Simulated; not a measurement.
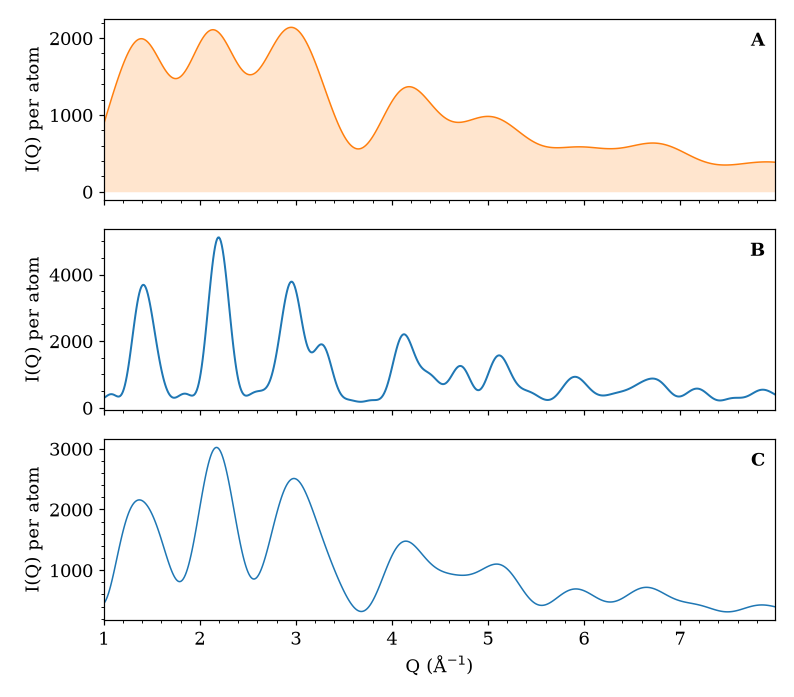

X-ray scattering of spheres cut from the crystal structure of Te (I4/mmm, a = 3.014 Å, b = 3.014 Å, c = 8.810 Å, α = 90.00°, β = 90.00°, γ = 90.00°), calculated atom by atom with the Debye equation (B = 0.5 Å², no relaxation of the surface). Structure used: the geometry relaxed with DFT PBE, scalar-relativistic, plane waves, PAW; the starting structure was generated, so it need not be a known form of this composition.

The spheres are 10, 14 and 28 Å across. Which curve is which?

curve A: 10 Å (17 atoms); curve B: 28 Å (287 atoms); curve C: 14 Å (45 atoms). Peak widths go roughly as 2π/D, so the largest sphere has the sharpest peaks.

Index the main peaks of the largest sphere.

Q ≈ 1.41 Å⁻¹: 002; Q ≈ 2.20 Å⁻¹: 101; Q ≈ 2.96 Å⁻¹: 004 + 110 + 103; Q ≈ 3.27 Å⁻¹: 112; Q ≈ 4.13 Å⁻¹: 114 + 105 + 200; Q ≈ 4.71 Å⁻¹: 211.

Time and hardware: the PBE cell relaxation behind this needed 2.2 min (wall time) on one thread (processor not recorded). The program was a development build.
